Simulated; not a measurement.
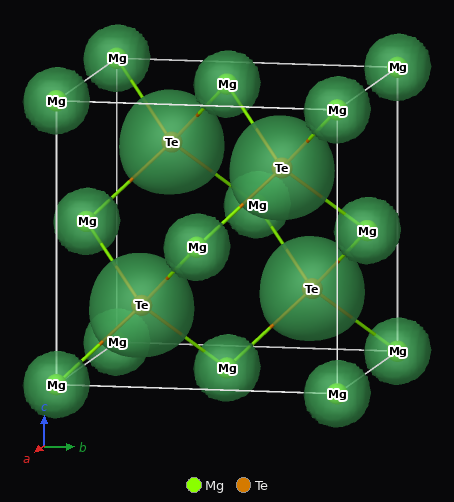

Figure 1: MgTe. Isosurface of the valence electron density at 0.4 e/Å³ (green), seen slightly off an axis. Sticks mark near contacts.

Space group F-43m; started from the zincblende prototype, which need not be the ambient phase; changed on purpose from its base cell (hydrostatic strain -1.0%).

Level of theory: DFT, r2SCAN, plane waves, PAW.

How is the density connected at this value?

Answer. At this value the density breaks into separate islands; it holds about 80 % of the electrons treated as valence (semicore included). It bridges none of the near contacts. It is pinched off along the sampled Mg–Te (2.77 Å) contacts. On the grid the lowest density along these lines, outside the cores, is 0.2 e/Å³ (Mg–Te, 2.77 Å).

Timing: the r2SCAN single point behind this (2 atoms in its input) took 3.4 s (wall time) on 2 threads of AMD EPYC 7R13 (Zen 3), with a peak memory of 0.75 GiB. The host was shared, and the program was a development build.
